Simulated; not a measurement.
The input:

```yaml
crystal:
  lattice:
    - [3.02327, 0.0, 0.0]
    - [0.0, 4.96468, 0.0]
    - [0.0, 0.0, 5.97696]
  atoms:
    - { symbol: Sn, position: [0.5, 0.5, 0.0] }
    - { symbol: O, position: [0.0, 0.5, 0.77572] }
    - { symbol: O, position: [0.0, 0.5, 0.22428] }
kpoints:
  mp_grid: { grid: [9, 6, 5] }
  band_path:
    path:
      - [0.0, 0.0, 0.0]
      - [0.5, 0.0, 0.0]
      - [0.5, 0.5, 0.0]
      - [0.0, 0.5, 0.0]
      - [0.0, 0.0, 0.0]
      - [0.0, 0.0, 0.5]
      - [0.5, 0.0, 0.5]
      - [0.5, 0.5, 0.5]
    npoints: 8
scf:
  occupations: { method: fermi_dirac, width: 0.05 }
hamiltonian:
  xc: pbe
  pseudopotentials: { kind: all_electron, lapw: { basis_error: 0.002 } }
output:
  forces: true
  stress: true
  eigenvalues: true
  fatbands: true
  dos: { projected: true, de: 0.1, e_range: [-10, 10] }
  populations: true
```

System: SnO2, space group Pmmm (No. 47), 3 atoms in the cell.

Level of theory: PBE, all-electron LAPW, no spin polarisation, no spin-orbit coupling, 9×6×5 k mesh in the self-consistent step, Fermi-Dirac smearing of 0.05 eV.

Predict the main features of the band structure and density of states. The path is Γ–X–S–Y–Γ–Z–U–R.

A semiconductor. The gap along this path is 1.30 eV and indirect, from the valence-band top at S to the conduction-band bottom at Γ; the smallest direct gap is 1.87 eV, at Γ. The top valence level at S is a single band, not degenerate (spin aside). The top valence band spans 1.0 eV and the lowest conduction band 2.5 eV. The direct gaps are 2.77 eV at S, 1.87 eV at Γ and 4.17 eV at U.

The density of states comes from the program's own step for it, whose mesh and broadening can differ from those of the self-consistent step. LDA, GGA and most meta-GGA functionals understate gaps. The usual form of SnO2 is rutile. In reduced coordinates of the cell that was run, X is (0.5, 0, 0), S is (0.5, 0.5, 0), Y is (0, 0.5, 0), Z is (0, 0, 0.5), U is (0.5, 0, 0.5) and R is (0.5, 0.5, 0.5).

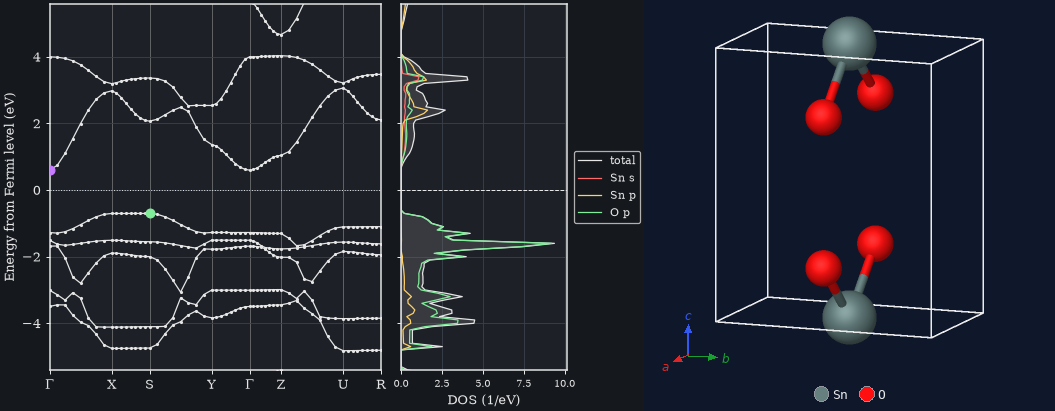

Band structure and density of states, beside the structure. Energies are counted from the Fermi level. The path runs straight from each named point to the next. The partial curves are projected on atomic shells.

Time and hardware: the run behind this (3 atoms in its input) took 59 s of wall time on 2 threads of Intel Xeon Platinum 8375C (Ice Lake), with a peak memory of 0.7 GiB. Command: `dft run input.yaml --threads 2 --pin off --max-ram 6144MiB --backend cpu --events-out ev --progress --plain --runs-dir out`. The host was shared with other jobs. The program was a development build.
